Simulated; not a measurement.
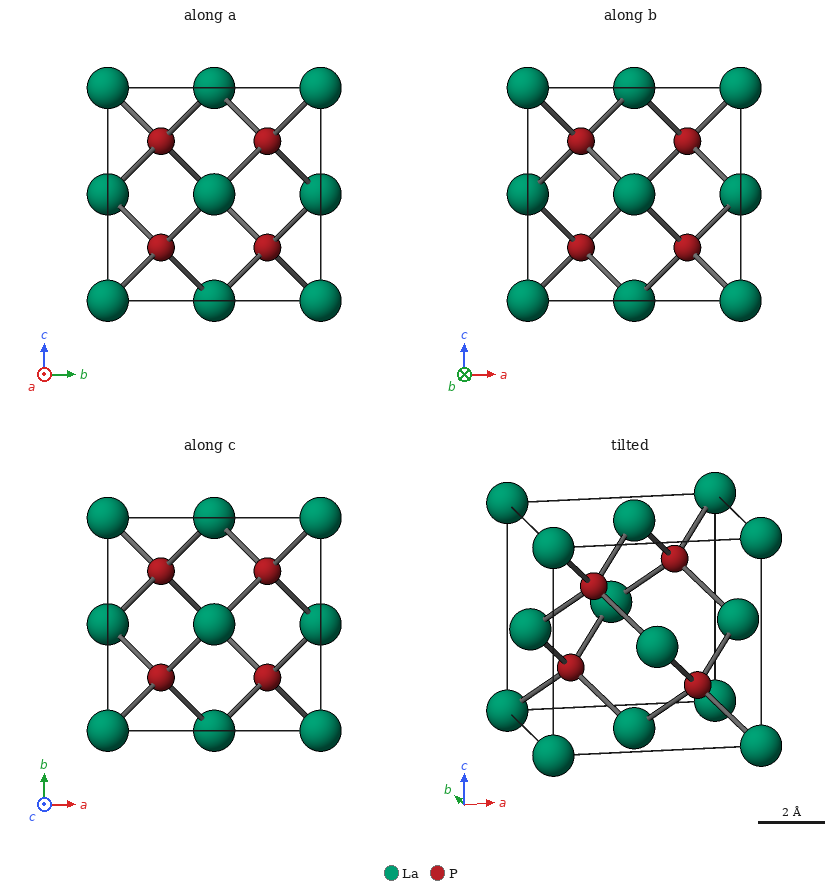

Ball-and-stick representation of a periodic structure, projected along the a axis, along the b axis, along the c axis and slightly off an axis. The edges of the conventional unit cell are marked.

Lattice parameters: a = 6.4951 Å, b = 6.4951 Å, c = 6.4951 Å, α = 90.000°, β = 90.000°, γ = 90.000°.

**From the views, write a CIF with its space group and independent sites.**

```cif
data_structure
_symmetry_space_group_name_H-M 'F -4 3 m'
_symmetry_Int_Tables_number 216
_cell_length_a 6.4951
_cell_length_b 6.4951
_cell_length_c 6.4951
_cell_angle_alpha 90.000
_cell_angle_beta 90.000
_cell_angle_gamma 90.000
_cell_volume 274.01
loop_
_atom_site_label
_atom_site_type_symbol
_atom_site_symmetry_multiplicity
_atom_site_Wyckoff_symbol
_atom_site_fract_x
_atom_site_fract_y
_atom_site_fract_z
_atom_site_occupancy
La1 La 4 a 0.0000 0.0000 0.0000 1
P1 P 4 d 0.2500 0.2500 0.7500 1
```

Its origin is a structure type filled with these elements by a generator (whether the compound takes this form wasn't checked). Earlier steps of the study may have refined or changed the cell and positions. An electronic-structure calculation with the program was run on it.

The PBE single point behind this (2 atoms in its input) took 2.4 s on 2 threads of Arm Neoverse V2, with a peak memory of 0.37 GiB. Launch command: `dft run input.yaml --threads 2 --pin off --max-ram 2662MiB --backend cpu --events-out ev --progress --plain --runs-dir out`. The host was shared, and the program was a development build.
